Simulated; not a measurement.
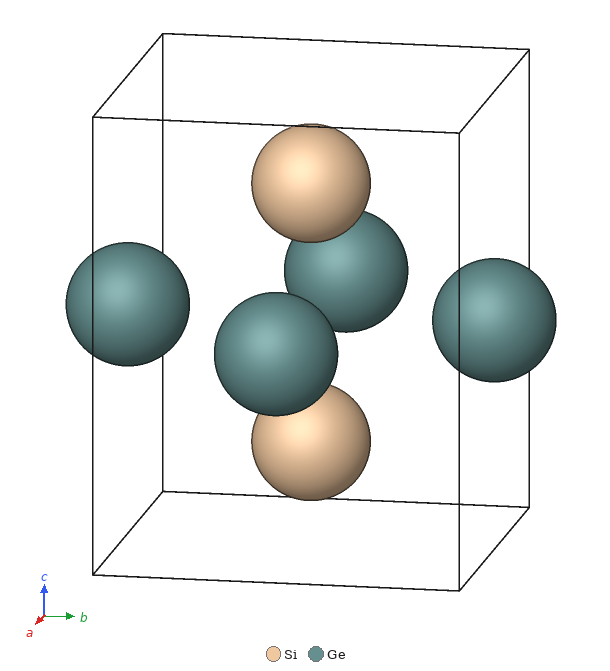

Spheres-only representation of a periodic structure, projected slightly off an axis. The parallelepiped is the simulation cell.

Input deck:
```yaml
crystal:
  lattice:
    - [4.2538882566, 0.0, 0.0]
    - [0.0, 4.2538882566, 0.0]
    - [0.0, 0.0, 5.3606873516]
  atoms:
    - { symbol: Si, position: [0.5, 0.5, 0.2181648784] }
    - { symbol: Si, position: [0.5, 0.5, 0.7818351216] }
    - { symbol: Ge, position: [0.5, 0.0, 0.5] }
    - { symbol: Ge, position: [0.0, 0.5, 0.5] }
basis:
  ecutwfc: 420
kpoints:
  mp_grid: { grid: [10, 10, 10] }
  band_path:
    path:
      - [[0.0, 0.0, 0.0], [0.0, 0.5, 0.0], [0.5, 0.5, 0.0], [0.0, 0.0, 0.0], [0.0, 0.0, 0.5], [0.0, 0.5, 0.5], [0.5, 0.5, 0.5], [0.0, 0.0, 0.5]]
      - [[0.0, 0.5, 0.0], [0.0, 0.5, 0.5]]
      - [[0.5, 0.5, 0.0], [0.5, 0.5, 0.5]]
    npoints: 14
hamiltonian:
  xc: pbe
scf:
  occupations: { method: gaussian, width: 0.1 }
  n_extra_bands: 10
output:
  forces: true
  stress: true
  eigenvalues: true
  populations: true
  dos: { projected: true, de: 0.02, nscf_kmesh: { grid: [12, 12, 12] } }
  bader: true
  write_density: true
  write_potential: true
  elf: true
  volumetric_format: npy
```
Run as:
```sh
dft run input.yaml --threads 1 --pin off --max-ram 2560MiB --backend cpu --events-out ev --progress --plain --runs-dir out
```

All computed values are from DFT PBE, scalar-relativistic, plane waves, PAW. Settings: wavefunction cutoff 420 eV, a 10×10×10 mesh of k-points, Gaussian smearing of 0.1 eV, no spin polarisation.

Question: Give the Bader charge of each element.

Answer: Si 0.00 e; Ge 0.00 e. Little charge moves, as in a metallic or covalent solid.

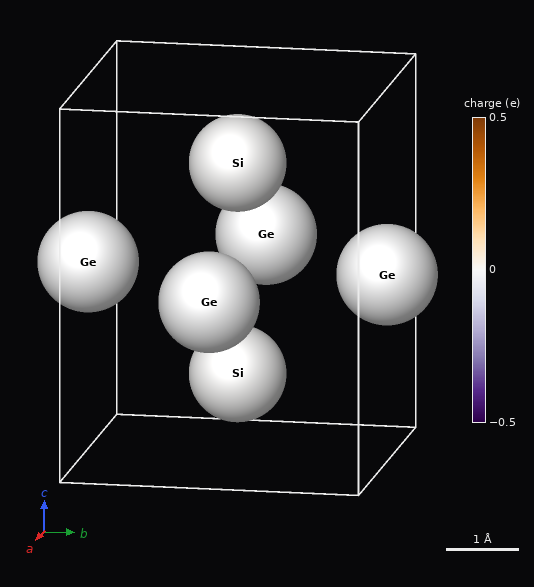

The atoms coloured by those charges.

Origin of the cell: a random cell made by a generator, so it need not be a real form of the compound. Earlier steps of the study, as a rule a relaxation of our own, may have changed the cell and positions, so they can lie some per cent off the listed ones. A calculation with the program used it as input.

A run of the PBE single point behind this (4 atoms in its input) took 82 s on one thread of Arm Neoverse V1, with a peak memory of 0.59 GiB. The host was shared with other jobs. The program was a development build.
